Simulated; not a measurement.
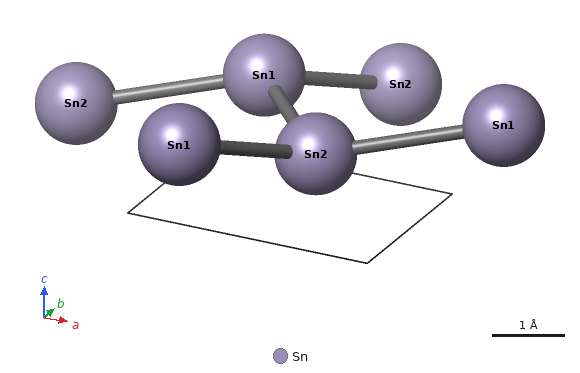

This is the input geometry for a relaxation of a slab of composition Sn. The picture is a ball-and-stick view of the cell of the calculation, outlined in the plane, without the vacuum, seen slightly off an axis.

Method: DFT PBE+D3(BJ), scalar-relativistic, plane waves, PAW.

The input:
```yaml
crystal:
  lattice:
    - [4.7178164441, 0.0, 0.0]
    - [-2.358908222, 4.085748891, 0.0]
    - [0.0, 0.0, 28.0]
  atoms:
    - { symbol: Sn, position: [0.3333333333, 0.6666666667, 0.5099285714] }
    - { symbol: Sn, position: [0.6666666667, 0.3333333333, 0.4900714286] }
  periodic: [true, true, false]
basis:
  ecutwfc: 420
kpoints:
  mp_grid: { grid: [12, 12, 1] }
hamiltonian:
  xc: pbe
  dispersion: d3bj
scf:
  occupations: { method: gaussian, width: 0.1 }
output:
  forces: true
  stress: true
  eigenvalues: true
relax:
  adjacent_minimum: "off"
  f_tol: 0.005
  max_steps: 80
  cell: { stress_2d_tol: 0.02 }
```

What does the optimiser find from here?

The largest moves relative to the cell and the layer's centre, 0.15 Å, are those of Sn1 and Sn2. Sn1 goes along the normal (+c). In the plane the drawn cell goes a 4.718 → 4.641 Å (−1.6 %), b 4.718 → 4.641 Å (−1.6 %). Near-neighbour distances that change, for instance: Sn1–Sn2 2.780 → 2.815 Å. Bond angles that change, for instance: Sn2–Sn1–Sn2 116.1° → 111.0°. Over 4 accepted moves (6 points after the start) the energy falls by 94.7 meV per cell of the calculation. The largest force component goes from 0.55 to 0.0025 eV/Å. The line search rejected the trial step at point 3 of the run, counted from 0. The SCF was repeated once at an unchanged geometry on a basis and grid sized afresh for the cell, which shifted the energy by 0.4 meV per cell of the calculation at most. The run took of the order of 100 core-seconds on a shared host.

History of the run:

```json
{"step": "0", "E − E(0), meV/atom": "0.00", "largest force component, eV/Å": "0.5539", "note": ""}
{"step": "1", "E − E(0), meV/atom": "-35.65", "largest force component, eV/Å": "0.3192", "note": ""}
{"step": "2", "E − E(0), meV/atom": "-45.66", "largest force component, eV/Å": "0.0770", "note": ""}
{"step": "3", "E − E(0), meV/atom": "-38.19", "largest force component, eV/Å": "0.1871", "note": "rejected"}
{"step": "4", "E − E(0), meV/atom": "-47.53", "largest force component, eV/Å": "0.0078", "note": ""}
{"step": "5", "E − E(0), meV/atom": "-47.54", "largest force component, eV/Å": "0.0023", "note": ""}
{"step": "6", "E − E(0), meV/atom": "-47.36", "largest force component, eV/Å": "0.0025", "note": "same geometry, new basis"}
```

Final geometry:

```
CELL_PARAMETERS angstrom
4.64052 0.00000 0.00000
-2.32026 4.01881 0.00000
0.00000 0.00000 28.00000
ATOMIC_POSITIONS crystal
Sn 0.33333 0.66667 0.51540
Sn 0.66667 0.33333 0.48460
```

The end point in the same view:

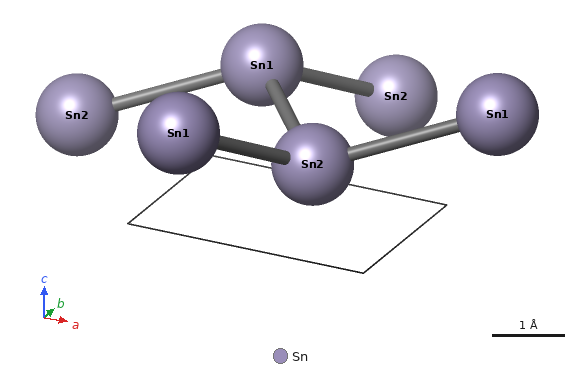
